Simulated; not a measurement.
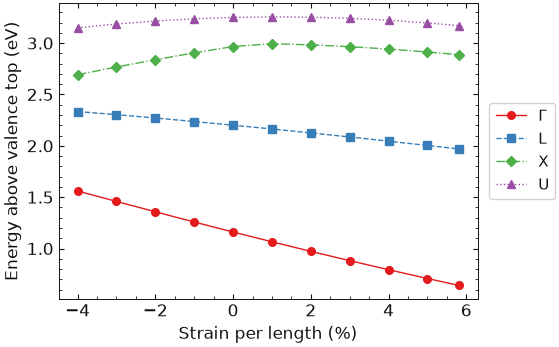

Lowest conduction level at each named k point, counted from the valence-band top at Γ. The names follow the standardised cell of this lattice; in reduced coordinates of the cell that was run, L is (0, 0, 0.5), X is (−0.5, −0.5, 0) and U is (−0.375, −0.375, 0.25).

System: zincblende CdTe, space group F-43m, 2 atoms in the primitive cell, relaxed with r2SCAN; unstrained, cubic a = 6.560 Å. All lengths are scaled by the strain listed; symmetry fixes the atoms. Points keep the names and reduced coordinates of the unstrained primitive cell. Method: r2SCAN, built-in PAW set, no spin polarisation, no spin-orbit coupling, 6×6×6 k mesh, 500 eV cutoff, fixed occupations.

### How does each level move from −4 % to +5.8 %?

Γ falls by 0.92 eV, L falls by 0.36 eV, X goes from 2.69 through a maximum of 2.99 eV near +1 % to 2.89 eV and U goes from 3.15 through a maximum of 3.25 eV near +1 % to 3.17 eV.

### How fast do the levels move with strain?

Straight lines through the points have slopes of −94 at Γ and −37 at L (meV for each 1 % of strain). No slope is given for X and U, where the curve bends too much.

### Which of these conduction levels is lowest, and does that change?

The lowest is the one at Γ, over the whole range, so among these points the gap stays direct.

The values:
| strain | Γ (eV) | L (eV) | X (eV) | U (eV) |
| --- | --- | --- | --- | --- |
| −4 % | 1.56 | 2.33 | 2.69 | 3.15 |
| −3 % | 1.46 | 2.30 | 2.77 | 3.19 |
| −2 % | 1.36 | 2.27 | 2.84 | 3.21 |
| −1 % | 1.26 | 2.24 | 2.91 | 3.24 |
| 0 % | 1.16 | 2.20 | 2.97 | 3.25 |
| +1 % | 1.07 | 2.16 | 2.99 | 3.25 |
| +2 % | 0.97 | 2.13 | 2.98 | 3.25 |
| +3 % | 0.88 | 2.09 | 2.97 | 3.24 |
| +4 % | 0.79 | 2.04 | 2.94 | 3.22 |
| +5 % | 0.71 | 2.00 | 2.91 | 3.20 |
| +5.8 % | 0.64 | 1.97 | 2.89 | 3.17 |

Spin-orbit coupling is left out, which matters for Te. The PAW data sets were made with another functional. LDA, GGA and most meta-GGA functionals understate gaps.

Timing: 11 timed runs behind this (r2SCAN single point; inputs of 2 atoms) took 1.1 to 5 s of wall time each (median 2.9 s), on 2 to 4 threads of various AMD EPYC and Intel Xeon processors (where recorded). Launch command of the longest: `dft run input.yaml --threads 4 --pin off --max-ram 4608MiB --backend cpu --events-out ev --progress --plain --runs-dir out`. Some hosts were shared with other jobs. The program was a development build.
